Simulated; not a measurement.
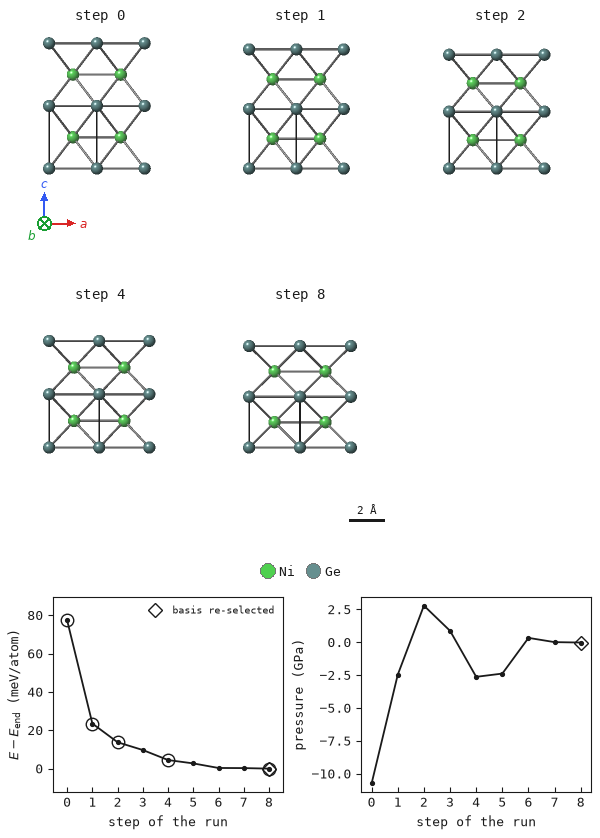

Frames of a relaxation of a crystal of NiGe (built on the CuAu (L1_0)_123 type) (coarse preliminary run), marked on the history of the run. A ball-and-stick model of the cell of the calculation, repeated 2 × 1 × 2 with one cell outlined, seen along the b axis.

Case: CuAu (L1_0) type (P4/mmm, No. 123).

All numbers below come from DFT r2SCAN, scalar-relativistic, plane waves, PAW. (plane-wave cutoff 500 eV; k-point mesh 6 × 6 × 6; occupations gaussian; smearing width 0.1 eV; no spin polarisation; cell and atoms relaxed; force threshold 0.04 eV/Å; at most 70 steps)

### What happens along the run?

The atoms keep their places relative to the cell (all moves are under 0.005 Å). The volume changes by −8.0 %, with a = b 2.756 → 2.936 Å (+6.5 %), c 3.613 → 2.927 Å (−19.0 %). Among the contacts that change: Ge–Ge 2.756 → 2.936 Å, Ni–Ni 2.756 → 2.936 Å, Ge–Ni 2.657 → 2.540 Å. The space group (tolerance 0.01 Å) goes from P4/mmm (No. 123) to Pm-3m (No. 221). The energy falls by 77.3 meV per atom in 7 accepted moves (8 points after the start). All forces vanish by symmetry, so only the cell relaxes. Pressure: −10.74 GPa at the start and −0.02 GPa at the end. At 1 point the geometry stayed and the basis and grid were re-selected for the new cell (energy shift of 0.3 meV per atom at most each time). Energy changes below include the shifts from bases selected anew. From step 0 to 1: volume −6.7 %, energy −53.8 meV per atom. From step 1 to 2: volume −3.2 %, energy −9.7 meV per atom. From step 2 to 4: volume +3.7 %, energy −9.3 meV per atom. From step 4 to 8: volume −1.8 %, energy −4.5 meV per atom.

```
step  E − E(0), meV/atom  pressure, GPa  volume, Å³/atom                      note
   0                0.00         -10.74           13.721                          
   1              -53.78          -2.47           12.801                          
   2              -63.52           2.79           12.390                          
   3              -67.57           0.87           12.562                          
   4              -72.80          -2.63           12.852                          
   5              -74.55          -2.38           12.814                          
   6              -76.93           0.34           12.593                          
   7              -76.99           0.01           12.619                          
   8              -77.27          -0.02           12.619  same geometry, new basis
```

Limits of the set-up: the k-point mesh may be coarse for a cell with partly filled bands.

The r2SCAN cell relaxation behind this (2 atoms in its input) took 43 s of wall time on one thread of Arm Neoverse V2, with a peak memory of 0.39 GiB. Launch command: `dft run input.yaml --threads 1 --pin off --max-ram 3072MiB --backend cpu --events-out ev --progress --plain --runs-dir out`. The host was shared, so the time is rough. The program was a development build.
